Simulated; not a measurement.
The compound is Ca₂Si (space group Fm-3m, No. 225), taken as the input geometry of an electronic-structure calculation (not necessarily at equilibrium); the starting structure was generated, so it need not be a known form of this composition.

Space group Fm-3m (No. 225). a = 7.159 Å, b = 7.159 Å, c = 7.159 Å, α = 90.00°, β = 90.00°, γ = 90.00°
```tsv
atom	site	symmetry	x	y	z
Si	4a	m-3m	0.0000	0.0000	0.0000
Ca	8c	-43m	0.2500	0.7500	0.7500
```

Describe how the polyhedra about Ca are linked (bonds: Ca–Si below 3.5 Å).

Ca: CaSi4 tetrahedron, sharing edges with six neighbours and corners with 16 neighbours.

They form a three-dimensional framework of corner- and edge-sharing tetrahedra.

Centre to centre across a shared edge: 3.58 Å; across a shared corner: 5.06 to 6.20 Å.

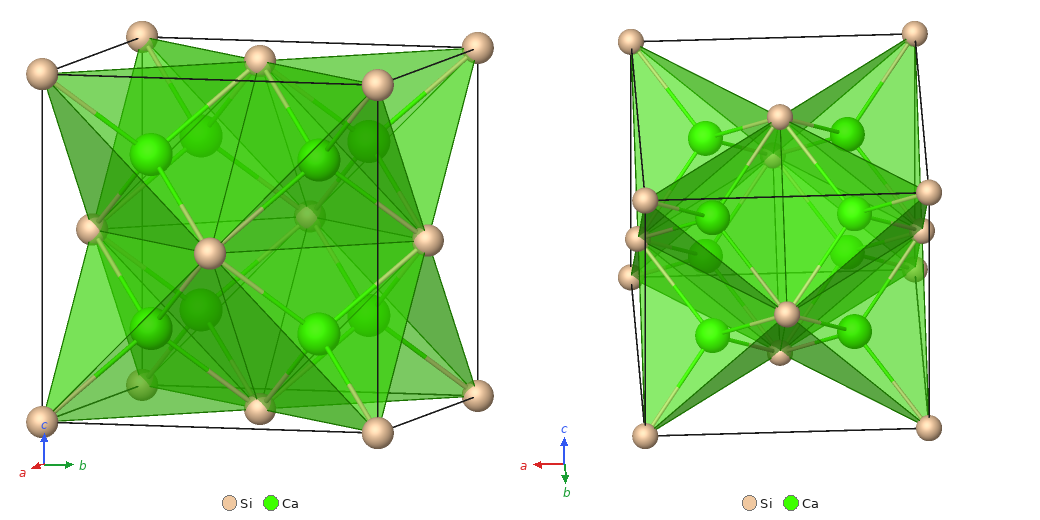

Polyhedra are drawn about Ca (bonds: Ca–Si below 3.5 Å); other atoms are plain spheres. Two views of the same piece.

Run time: the HSE06 single point behind this (3 atoms in its input) took 5.9 s (wall time) on 4 threads (processor not recorded). Launch command: `dft run input.yaml --threads 4 --pin off --max-ram 3686MiB --backend cpu --events-out ev --progress --plain --runs-dir out`. The program was a development build.
